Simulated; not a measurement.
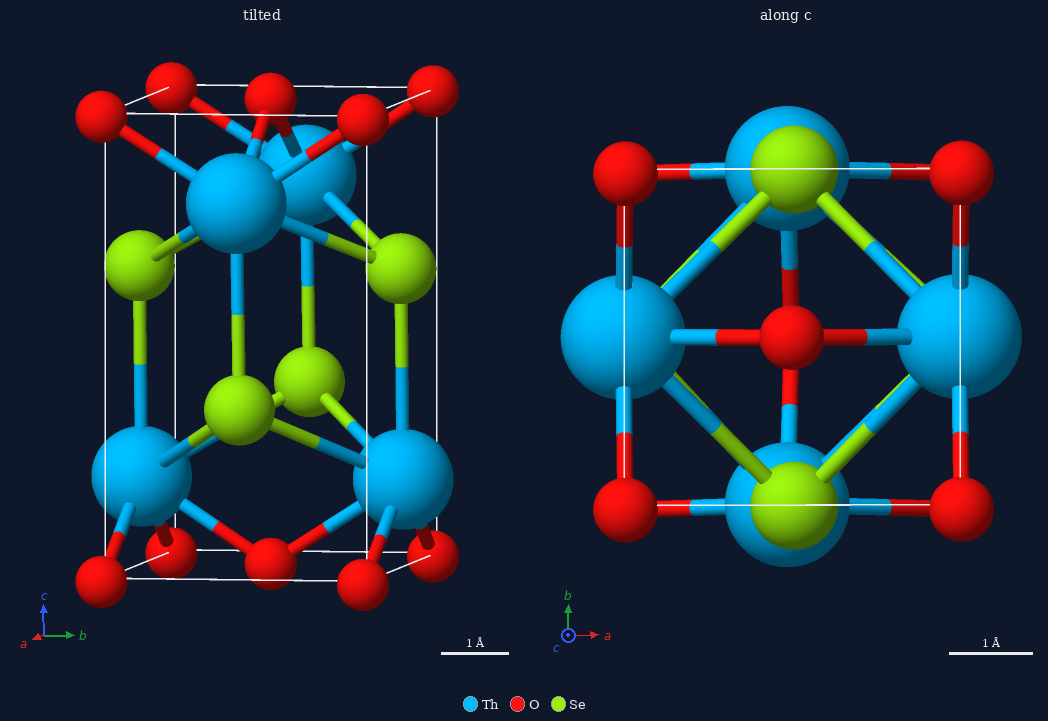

View slightly off an axis and along the c axis, drawn as a ball-and-stick model. The lines enclose the simulation cell; boundary atoms appear with their images.

The program read this input:
```yaml
crystal:
  lattice:
    - [4.0627089462, 0.0049447951, 0.0015095976]
    - [0.0049447951, 4.064679368, 0.0346520125]
    - [0.002654984, 0.0609437505, 7.0188175708]
  atoms:
    - { symbol: Th, position: [0.4848293033, 0.0011575076, 0.1878906554] }
    - { symbol: Th, position: [-0.0032540326, 0.5000971328, 0.8087512809] }
    - { symbol: O, position: [0.0036513542, -0.0135114934, -0.007598231] }
    - { symbol: O, position: [0.4982461164, 0.4981582281, 0.0034811245] }
    - { symbol: Se, position: [0.5057827118, -0.0019618657, 0.6419493815] }
    - { symbol: Se, position: [0.0107445468, 0.5160604905, 0.3655257887] }
basis:
  ecutwfc: 420
  ecutrho_ratio: 4
kpoints:
  mp_grid: { grid: [8, 8, 4] }
hamiltonian:
  xc: pbe
scf:
  occupations: { method: gaussian, width: 0.05 }
output:
  forces: true
  stress: true
  eigenvalues: true
```
Run as:
```sh
dft run input.yaml --threads 4 --pin off --max-ram 8192MiB --backend cpu --events-out ev --progress --plain --runs-dir out
```

Results below were computed with DFT PBE, scalar-relativistic, plane waves, PAW; the settings were an energy cutoff of 420 eV, k-points on an 8×8×4 grid, Gaussian smearing of 0.05 eV, no spin polarisation.

**Is it conducting or gapped at this level?**

A semiconductor at this level, with a gap of 0.91 eV on the k-mesh (the true edges may lie between mesh points, so the gap can be somewhat smaller).

**What pressure does the calculation give for this cell?**

The computed pressure is -0.2 GPa (stretched: it would shrink). The stress isn't hydrostatic: its largest component is 1.5 GPa in size.

The cell started as a structure type known for this compound. The cell was then strained or its atoms displaced on purpose. It went into a calculation with the program.

Run time: a run of the PBE single point behind this (6 atoms in its input) took 15 s of wall time on 4 threads of Arm Neoverse V2, with a peak memory of 0.73 GiB. The host was shared, so the time is rough. The program was a development build.
